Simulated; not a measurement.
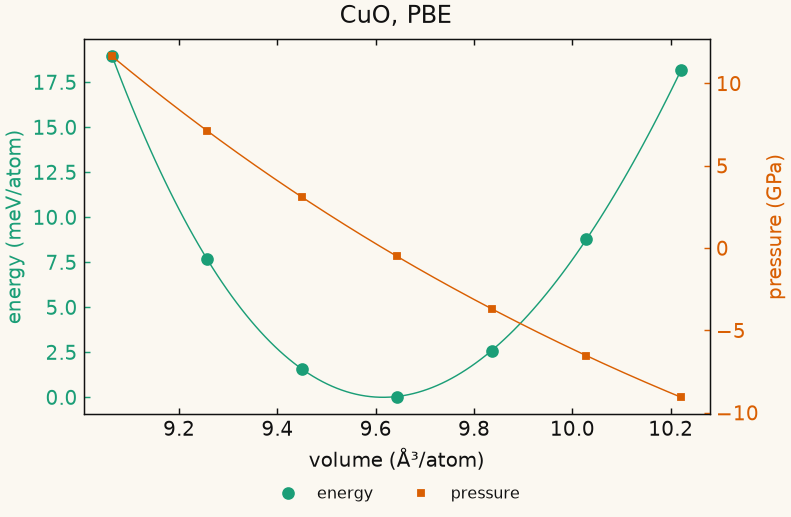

The plot gives the computed energy and pressure against volume for CuO, space group P-6m2 (No. 187) (cell built by us, not taken from a database).

Cell as given: a = 2.836 Å, b = 2.836 Å, c = 2.768 Å, α = 90.00°, β = 90.00°, γ = 120.00°; 2 atoms.

Method: plane-wave DFT, no spin polarisation; energies at scaled volumes of the given cell, shape and fractions fixed, counted from the fit's minimum, third-order Birch-Murnaghan fit. Level: PBE.

```
       setting        value
        k mesh     11×11×10
   occupations  Fermi–Dirac
smearing width      0.05 eV
    potentials      SPMS NC
   wave cutoff      1034 eV
density cutoff      4136 eV
```

Question: How stiff is the solid, and where is its volume at rest?

Answer: A third-order Birch–Murnaghan fit gives V0 = 9.62 Å³/atom, B0 = 172 GPa and B′ = 4.8.

Question: How does the pressure vary with volume?

Answer: It falls from 11.64 GPa at volume 9.06 Å³/atom to −9.06 GPa at 10.22 Å³/atom, and changes sign near 9.62 Å³/atom.

Limits of the calculation: the atomic fractions, and in a volume scan the shape, are frozen while scaling, which makes layered, chain and framework solids too stiff.

Run time: the PBE equation of state behind this (2 atoms in its input) took 45 s on 2 threads of Arm Neoverse V1. The host was shared, and the program was a development build.
